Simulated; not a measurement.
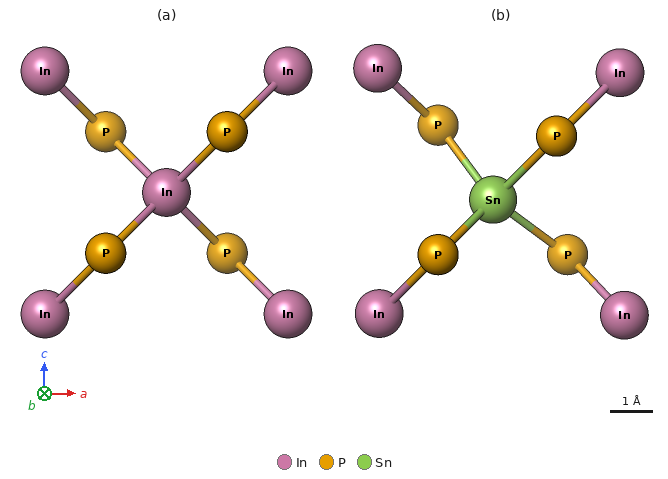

Left: perfect InP. Right: the same region with one point defect, after relaxing the atoms in a supercell of 64 sites. The picture is a ball-and-stick view of the atoms within 4.6 Å of one point, in a slice 4.2 Å thick across the line of sight, seen along the b axis.

Level of theory: DFT, PBEsol, PAW, plane waves. Settings: plane-wave cutoff 420 eV; k-point mesh 1 × 1 × 1; mesh shifted by (0.25, 0.25, 0.25); no spin polarisation. Fermi-Dirac smearing of 0.01 eV. A uniform background neutralises the charged cell. The axes drawn are those of the host's conventional cell.

What kind of defect was made?

Answer. An indium atom is replaced by tin.

The charge state of the cell is −1.

What does the relaxation do around it?

Answer. In the host the In atom has 4 P at 2.55 Å; the Sn atom ends with 4 P at 2.60 to 2.66 Å. Of the host's atoms, a phosphorus atom moves furthest from its site, by 0.20 Å. The Sn atom itself moves about 0.31 Å from where it was put, the exact value depending on how a shift of the host is counted.

Limits of the set-up: the cell is charged, on a uniform background, and energies carry no finite-size correction.

The run behind this (64 atoms in its input, 2 SCF iterations) needed 14 s (wall time) on one NVIDIA GB300 GPU, with 8 threads of Arm Neoverse V2. Launch command: `dft run in.yaml --threads 8 --pin off --max-ram 118750MiB --runs-dir r --events-out ev --progress --plain --backend cuda --devices 0,`. The machine was shared, so the time is rough. The program was a development build.
